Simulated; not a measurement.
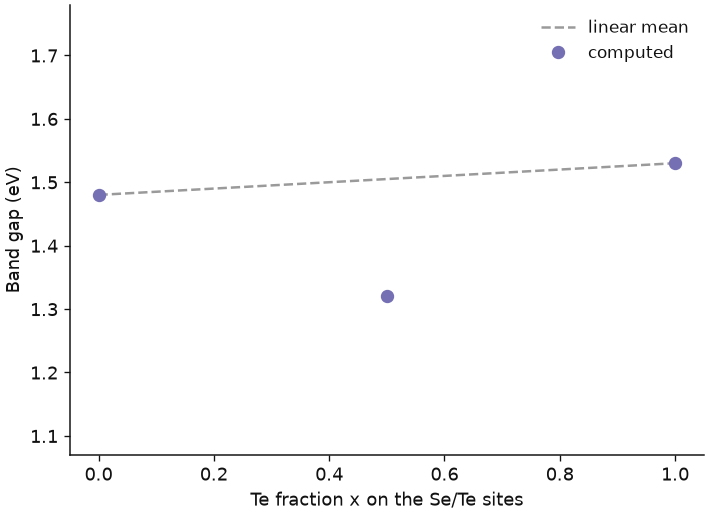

Band gap against composition for ordered alloys between CdSe (x = 0) and CdTe (x = 1) on the zincblende lattice, each cell relaxed with r2SCAN. Gaps are the smallest over the k points computed, and direct or indirect in the zone of each ordered cell. Computed with an electronic-structure code: HSE06, built-in PAW set, no spin polarisation, no spin-orbit coupling.

> How large is the bowing?

With b = (linear mean − gap)/[x(1 − x)], the cells give 0.8 eV for Cd2TeSe (CuAu order).

| cell | x | atoms | space group | volume (Å³/atom) | gap (eV) | kind |
| --- | --- | --- | --- | --- | --- | --- |
| CdSe | 0.00 | 2 | F-43m | 28.87 | 1.48 | direct |
| Cd2TeSe | 0.50 | 4 | P-4m2 (CuAu order) | 31.95 | 1.32 | direct |
| CdTe | 1.00 | 2 | F-43m | 35.29 | 1.53 | direct |

The end compounds differ by 6.9 % in lattice parameter (cube root of the volume). Small ordered cells aren't random alloys; their gaps depend on the ordering. The PAW data sets were made with another functional. Spin-orbit coupling is left out, which matters for Te and Se. Cd2TeSe and CdTe: the k mesh is thin for exact exchange. The usual form of CdSe is wurtzite, though both occur. Cd2TeSe: the cell was built by a generator and needn't be a form met in nature.

Time and hardware: 3 timed runs behind this (HSE06 single point; inputs of 2 to 4 atoms) needed 17 s to 1.9 min of wall time each, on 2 to 4 threads of Arm Neoverse V2 or Intel Xeon at 2.7 GHz (where recorded). Some hosts were shared, and the program was a development build.
